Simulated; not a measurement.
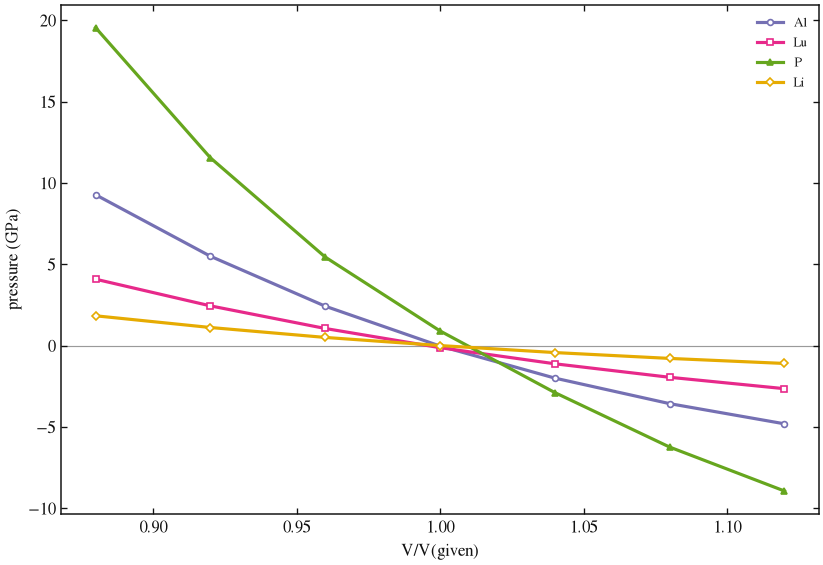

Method: plane-wave DFT, scalar-relativistic PAW made under PBE with cores redone for the functional, no dispersion; the given relaxed cell is scaled uniformly, energy at zero smearing counts from the unscaled cell, pressure at the given Fermi-Dirac smearing is positive in compression. Level: RPBE, no spin polarisation.

- wave cutoff: 420 eV
- smearing width: 0.1 eV

Pressure against V/V(given), with one curve for each element, for Al, Li, Lu and P (all in space group Pm-3m (No. 221)).

Settings that differ: Al: k mesh 13×13×13; Lu: k mesh 11×11×11; P: k mesh 14×14×14; Li: k mesh 13×13×13; V(given) differs: Al 20.56 Å³/atom, Lu 34.93 Å³/atom, P 14.82 Å³/atom, Li 21.32 Å³/atom.

The fitted equilibrium volumes, smallest first, are P 14.93, Al 20.51, Li 21.26, Lu 34.68 Å³/atom. The fitted bulk moduli, smallest first, are Li 12, Lu 27, Al 55, P 104 GPa. For Al, the pressure falls from 9.27 GPa at V/V(given) 0.88 to −4.81 GPa at 1.12, and changes sign near 1.00. For Lu, the pressure falls from 4.08 GPa at V/V(given) 0.88 to −2.65 GPa at 1.12, and changes sign near 1.00. For P, the pressure falls from 19.54 GPa at V/V(given) 0.88 to −8.94 GPa at 1.12, and changes sign near 1.01.

Run times: 28 timed runs behind this (RPBE equation of state) took 0.3 to 1.3 s of wall time each (median 0.47 s), on 2 threads of various AMD EPYC, Arm Neoverse and Intel Xeon processors. The hosts were shared, so the times are rough. The program was a development build.
